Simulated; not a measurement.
**Ir: a changed input and its effect**

System: Ir (2 atoms in the cell).
Method of run 1: DFT, r2SCAN, plane waves (500 eV) with PAW, scalar-relativistic, spin-polarised.

Text and figures count atoms from 1; the logs count them from 0 in places.

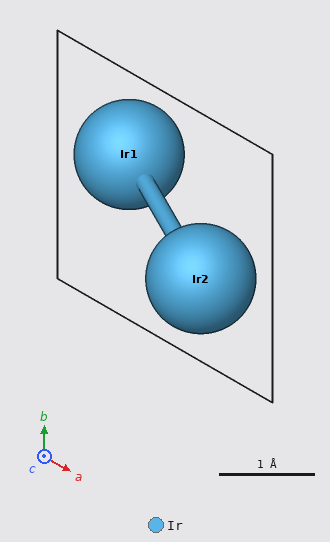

**Figure 1.** The structure as given in the input (ball-and-stick view of the cell of the calculation, along the c axis; atoms are numbered from 1 in the order of the input). Near neighbours in the crystal (not all of them lie inside the picture): Ir has 12 Ir at 2.60 to 2.61 Å.

Input file, run 1:
```yaml
crystal:
  lattice:
    - [2.6132048435, 0.0, 0.0]
    - [-1.3066024218, 2.2631017798, 0.0]
    - [0.0, 0.0, 4.2463291414]
  atoms:
    - { symbol: Ir, position: [0.3333333333, 0.6666666667, 0.25], spin: 1.0 }
    - { symbol: Ir, position: [0.6666666667, 0.3333333333, 0.75], spin: 1.0 }
hamiltonian:
  xc: r2scan
  pseudopotentials:
    kind: paw
    paw:
      Ir: "pseudopotentials/Ir.paw"
basis:
  ecutwfc: 500
  fft_grid_basis: typed
kpoints:
  mp_grid: { grid: [22, 22, 12], shift: [0, 0, 0] }
magnetization:
  spin_polarized: true
scf:
  occupations: { method: fermi_dirac, width: 0.05 }
output:
  stress: true
  write_density: true
  write_potential: true
  elf: true
  volumetric_format: npy
```

Hardware: 2 threads of an x86-64 CPU, shared host.

Output, shortened to warnings, some set-up lines, iterations and results (run 1):
```
WARN: the starting moments were not kept: the SCF closed with an absolute magnetisation of 6.3e-7 μB, where they sum to 2 μB in size (2 sites). That is at most 0.1 of that sum. Measured as dr2_m measures the in/out step, that magnetisation stands 1.3e-13 eV from none, at or under the dr2_threshold of 1.0e-7 eV: it is no larger than a step whose dr2_m would equal this threshold. The system may …
Basis set: ecut = 500 eV, 627 PW (Γ), exchange–correlation on 80×80×128 points (64 copies of the dense FFT grid, shifted against one another)
Symmetry: 24 space group operations
k-points: 364 of 5808
Initial density: superposition of atomic densities (chi_scale 0.1, normalization cell)
[...]
SCF iter   1: F=—  HF=-23895.863719 eV  |F-HF|=—  |Δ(HF+E_count)|=         —  Δρ=3.86e-2 (↑3.86e-2 ↓2.81e-2)  dr2=4.99e-1  dr2_τ=2.97e-2  dr2_m=1.07e-1  M=1.030 μB ∫|m|=1.052 …
SCF iter   2: F=—  HF=-23895.826375 eV  |F-HF|=—  |Δ(HF+E_count)|=   3.73e-2  Δρ=2.11e-2 (↑2.11e-2 ↓1.49e-2)  dr2=1.56e-1  dr2_τ=5.38e-3  dr2_m=2.60e-2  M=0.926 μB ∫|m|=0.954 …
SCF iter   3: F=—  HF=-23896.552677 eV  |F-HF|=—  |Δ(HF+E_count)|=         —  Δρ=3.72e-2 (↑3.72e-2 ↓2.66e-2)  dr2=5.16e-2  dr2_τ=4.47e-2  dr2_m=2.23e-1  M=-0.112 μB …
SCF iter   4: F=—  HF=-23896.671998 eV  |F-HF|=—  |Δ(HF+E_count)|=   1.19e-1  Δρ=1.21e-2 (↑1.21e-2 ↓9.06e-3)  dr2=9.94e-2  dr2_τ=4.39e-3  dr2_m=1.83e-3  M=-0.008 μB …
SCF iter   5: F=—  HF=-23896.649037 eV  |F-HF|=—  |Δ(HF+E_count)|=   2.30e-2  Δρ=6.05e-3 (↑6.05e-3 ↓4.02e-3)  dr2=2.01e-2  dr2_τ=6.42e-4  dr2_m=1.01e-3  M=-0.002 μB …
[... 7 lines ...]
SCF iter  13: F=—  HF=-23896.659259 eV  |F-HF|=—  |Δ(HF+E_count)|=   1.10e-9  Δρ=2.74e-6 (↑2.59e-6 ↓2.74e-6)  dr2=8.36e-10  dr2_τ=3.53e-10  dr2_m=6.49e-10  M=-0.000 μB …
SCF iter  14: F=—  HF=-23896.659259 eV  |F-HF|=—  |Δ(HF+E_count)|=   2.01e-9  Δρ=1.53e-6 (↑1.53e-6 ↓1.50e-6)  dr2=3.59e-10  dr2_τ=1.26e-10  dr2_m=1.09e-10  M=-0.000 μB …
SCF iter  15: F=—  HF=-23896.659259 eV  |F-HF|=—  |Δ(HF+E_count)|=  4.73e-10  Δρ=7.12e-7 (↑5.70e-7 ↓7.12e-7)  dr2=4.43e-11  dr2_τ=1.74e-11  dr2_m=5.14e-11  M=-0.000 μB …
SCF iter  16: F=-23896.659259 eV  HF=-23896.659259 eV  |F-HF|=3.64e-12  |Δ(HF+E_count)|=  2.62e-10  Δρ=1.49e-7 (↑1.49e-7 ↓1.33e-7)  dr2=5.19e-12  dr2_τ=7.04e-13  …
SCF 1 converged in 16 iterations: F = -23896.659259 eV  dr2 = 5.19e-12
the search or the solves at the SCF's close seem to have found levels that the self-consistency loop had missed (the run counts 1). By its estimate they hold under 1e-12 electrons; where the run keeps them, the occupations were computed again with them
WARN: the starting moments were not kept: the SCF closed with an absolute magnetisation of 6.3e-7 μB, where they sum to 2 μB in size (2 sites). That is at most 0.1 of that sum. Measured as dr2_m measures the in/out step, that magnetisation stands 1.3e-13 eV from none, at or under the dr2_threshold …
this state was not tested for a lower state beside it, because the mixer in use, unlike msr1, does not test its closes by its own steps (another_mixer; see scf.mixing.algorithm and scf.lower_state_search)
SCF converged after 16 iterations
Magnetization: -0.0000 μB (17.0000 up, 17.0000 down)
Absolute magnetization: 0.0000 μB (∫|ρ↑−ρ↓|, with the PAW one-centre terms)
Spin contamination: 0.0000 ħ² per cell (⟨S²⟩ above its minimum at these occupations)
Per-site moments (μB) at R_I (Å): [(-6.616984807589652e-8, 1.0744106833909532), (-6.616984827445859e-8, 1.0744106833909532)]
Free energy (F): -23896.659259 eV
Harris-Foulkes:  -23896.659259 eV  (|F-HF|=3.64e-12)
Internal energy: -23896.644542 eV  (E = F + TS)
[...]
```

For run 2 the input was changed thus:
```diff
-    - [2.6132048435, 0.0, 0.0]
-    - [-1.3066024218, 2.2631017798, 0.0]
-    - [0.0, 0.0, 4.2463291414]
+    - [2.6522136519, 0.0, 0.0]
+    - [-1.326106826, 2.2968843988, 0.0]
+    - [0.0, 0.0, 4.3097165334]
```

Predict how the results change.

With the same functional and potentials, run 2 lies 183.0 meV per atom lower. The pressure goes from 65.57 to 38.25 GPa. The volume per atom goes from 12.56 to 13.13 Å³. The cell is scaled evenly with the atoms at fixed fractional positions, so −ΔP/Δ ln V estimates the bulk modulus midway between the two volumes: about 610 GPa. The SCF takes 15 iterations against 16. The plane waves at Γ go from 627 to 663.

Output, shortened to warnings, some set-up lines, iterations and results (run 2):
```
WARN: the starting moments were not kept: the SCF closed with an absolute magnetisation of 2.1e-6 μB, where they sum to 2 μB in size (2 sites). That is at most 0.1 of that sum. Measured as dr2_m measures the in/out step, that magnetisation stands 8.9e-13 eV from none, at or under the dr2_threshold of 1.0e-7 eV: it is no larger than a step whose dr2_m would equal this threshold. The system may …
Basis set: ecut = 500 eV, 663 PW (Γ), exchange–correlation on 80×80×128 points (64 copies of the dense FFT grid, shifted against one another)
Symmetry: 24 space group operations
k-points: 364 of 5808
Initial density: superposition of atomic densities (chi_scale 0.1, normalization cell)
[...]
SCF iter   1: F=—  HF=-23896.375946 eV  |F-HF|=—  |Δ(HF+E_count)|=         —  Δρ=3.64e-2 (↑3.64e-2 ↓2.64e-2)  dr2=5.16e-1  dr2_τ=2.44e-2  dr2_m=9.24e-2  M=1.077 μB ∫|m|=1.100 …
SCF iter   2: F=—  HF=-23896.335718 eV  |F-HF|=—  |Δ(HF+E_count)|=   4.02e-2  Δρ=1.97e-2 (↑1.97e-2 ↓1.41e-2)  dr2=1.60e-1  dr2_τ=5.04e-3  dr2_m=2.02e-2  M=0.973 μB ∫|m|=1.006 …
SCF iter   3: F=—  HF=-23897.002113 eV  |F-HF|=—  |Δ(HF+E_count)|=         —  Δρ=3.76e-2 (↑3.76e-2 ↓2.73e-2)  dr2=5.18e-2  dr2_τ=4.81e-2  dr2_m=2.43e-1  M=-0.111 μB …
SCF iter   4: F=—  HF=-23897.039719 eV  |F-HF|=—  |Δ(HF+E_count)|=   3.76e-2  Δρ=1.16e-2 (↑1.16e-2 ↓8.73e-3)  dr2=9.82e-2  dr2_τ=4.41e-3  dr2_m=1.79e-3  M=-0.006 μB …
SCF iter   5: F=—  HF=-23897.016341 eV  |F-HF|=—  |Δ(HF+E_count)|=   2.34e-2  Δρ=5.70e-3 (↑5.70e-3 ↓3.76e-3)  dr2=1.88e-2  dr2_τ=6.30e-4  dr2_m=1.02e-3  M=0.000 μB ∫|m|=0.017 …
[... 6 lines ...]
SCF iter  12: F=—  HF=-23897.025191 eV  |F-HF|=—  |Δ(HF+E_count)|=   4.16e-8  Δρ=7.32e-6 (↑7.32e-6 ↓6.18e-6)  dr2=2.22e-9  dr2_τ=1.45e-9  dr2_m=9.46e-9  M=-0.001 μB …
SCF iter  13: F=—  HF=-23897.025191 eV  |F-HF|=—  |Δ(HF+E_count)|=   2.87e-8  Δρ=4.26e-6 (↑4.12e-6 ↓4.26e-6)  dr2=1.59e-9  dr2_τ=8.74e-10  dr2_m=2.44e-9  M=-0.000 μB …
SCF iter  14: F=—  HF=-23897.025191 eV  |F-HF|=—  |Δ(HF+E_count)|=   7.90e-9  Δρ=2.38e-6 (↑2.38e-6 ↓2.25e-6)  dr2=8.16e-10  dr2_τ=2.21e-10  dr2_m=3.31e-10  M=-0.000 μB …
SCF iter  15: F=-23897.025191 eV  HF=-23897.025191 eV  |F-HF|=9.46e-11  |Δ(HF+E_count)|=   1.64e-9  Δρ=3.63e-7 (↑3.63e-7 ↓3.10e-7)  dr2=2.68e-11  dr2_τ=5.30e-12  …
SCF 1 converged in 15 iterations: F = -23897.025191 eV  dr2 = 2.68e-11
the search or the solves at the SCF's close seem to have found levels that the self-consistency loop had missed (the run counts 1). By its estimate they hold under 1e-12 electrons; where the run keeps them, the occupations were computed again with them
WARN: the starting moments were not kept: the SCF closed with an absolute magnetisation of 2.1e-6 μB, where they sum to 2 μB in size (2 sites). That is at most 0.1 of that sum. Measured as dr2_m measures the in/out step, that magnetisation stands 8.9e-13 eV from none, at or under the dr2_threshold …
this state was not tested for a lower state beside it, because the mixer in use, unlike msr1, does not test its closes by its own steps (another_mixer; see scf.mixing.algorithm and scf.lower_state_search)
SCF converged after 15 iterations
Magnetization: -0.0000 μB (17.0000 up, 17.0000 down)
Absolute magnetization: 0.0000 μB (∫|ρ↑−ρ↓|, with the PAW one-centre terms)
Spin contamination: 0.0000 ħ² per cell (⟨S²⟩ above its minimum at these occupations)
Per-site moments (μB) at R_I (Å): [(-6.395281209465634e-7, 1.0904490282497434), (-6.395281209816304e-7, 1.0904490282497434)]
Free energy (F): -23897.025191 eV
Harris-Foulkes:  -23897.025191 eV  (|F-HF|=9.46e-11)
Internal energy: -23897.009165 eV  (E = F + TS)
[...]
```

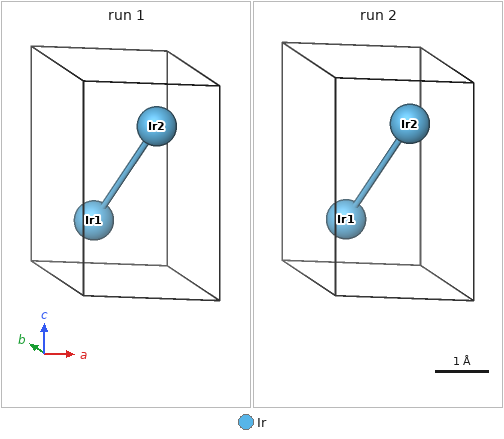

**Figure 2.** The two input geometries at one scale (ball-and-stick view of the cell of the calculation, seen slightly off an axis). No atom moves by more than 0.005 Å relative to the cell. The volume changes by +4.5 %, with a = b 2.613 → 2.652 Å (+1.5 %), c 4.246 → 4.310 Å (+1.5 %). Among the contacts that change: Ir1–Ir1 2.613 → 2.652 Å, Ir1–Ir2 2.605 → 2.644 Å.

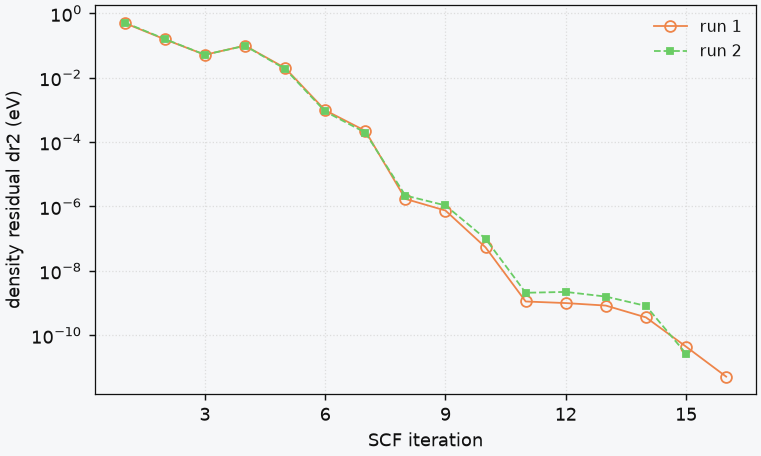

**Figure 3.** Convergence of the two runs: density residual dr2 against the SCF iteration. Run 1 takes 16 iterations in all, and run 2 takes 15.

The two runs side by side:

```tsv
quantity	run 1	run 2
outcome	converged	converged
free energy per atom (eV)	−11948.3296	−11948.5126
energy per atom, smearing taken to zero (eV)	−11948.3260	−11948.5086
net moment of the cell (μB)	0.00	0.00
absolute moment of the cell (μB)	0.00	0.00
pressure (GPa)	65.57	38.25
volume per atom (Å³)	12.56	13.13
SCF iterations	16	15
irreducible k-points	364	364
plane waves at Γ	627	663
wall time (shared host)	23 s	20 s
```

For both runs: Warnings: starting moments were lost or changed; no lower state was ruled out. Spin–orbit coupling is left out, which matters for Ir. For run 1: The cell is under a pressure of 66 GPa at this level, so it is not at its volume of zero pressure. For run 2: The cell is under a pressure of 38 GPa at this level, so it is not at its volume of zero pressure.

Hardware for the timed runs behind this: 2 threads of Arm Neoverse V1. The machines were shared, and the program was a development build.
